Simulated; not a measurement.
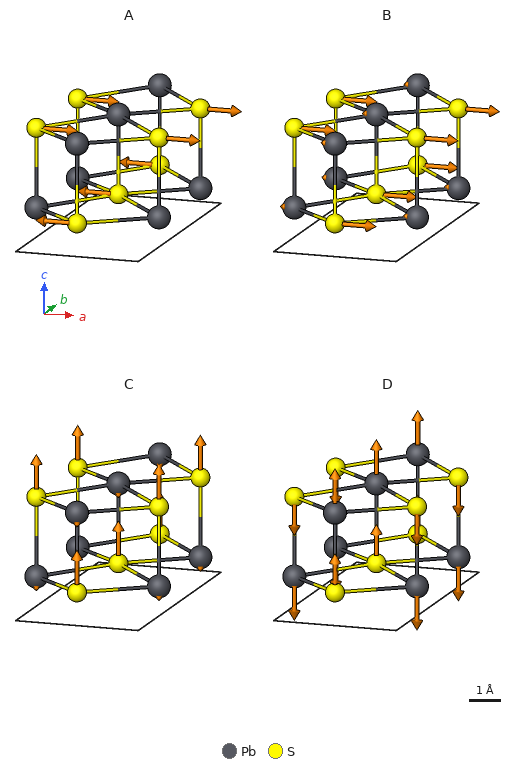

Four optical modes of a free-standing layer of PbS (a generated structure) at the zone centre, in no order (one member of each degenerate set). The orange arrows give the relative displacements of the atoms. A ball-and-stick model of the 1 × 2 repeat of the cell, outlined in the plane, without the vacuum, seen slightly off an axis.

Computed with DFT PBE, scalar-relativistic, plane waves, PAW. Settings: plane-wave cutoff 420 eV; k-point mesh 6 × 6 × 1; occupations fixed; no spin polarisation.

Frequencies are those without the non-analytic (LO–TO) term.

Question: Rank the modes by frequency, softest first.

Answer: B (35 cm⁻¹), D (63 cm⁻¹), A (137 cm⁻¹), C (261 cm⁻¹). B, E_u: The S sublattice moves against the Pb sublattice, along a of the drawn cell; the kinetic energy is shared as S 87 %, Pb 13 %. D, A₁g: All motion is along c of the drawn cell; atoms of one kind move against one another, with no net shift of any sublattice; it mainly bends the Pb–S bonds; the kinetic energy is shared as Pb 89 %, S 11 %. A, E_g: The Pb atoms hardly move; all motion is along a of the drawn cell; atoms of one kind move against one another, with no net shift of their sublattice. C, A₂u: The S sublattice moves against the Pb sublattice, along c of the drawn cell; it stretches short Pb–S bonds (2.69 Å); the kinetic energy is shared as S 87 %, Pb 13 %.

Timing: the PBE phonon run behind this took 7.1 min on one thread of Intel Xeon Platinum 8259CL (Skylake/Cascade Lake), with a peak memory of 1.4 GiB. Command: `dft run input.yaml --threads 1 --pin off --max-ram 2048MiB --backend cpu --events-out ev --progress --plain --runs-dir out`. The host was shared, and the program was a development build.
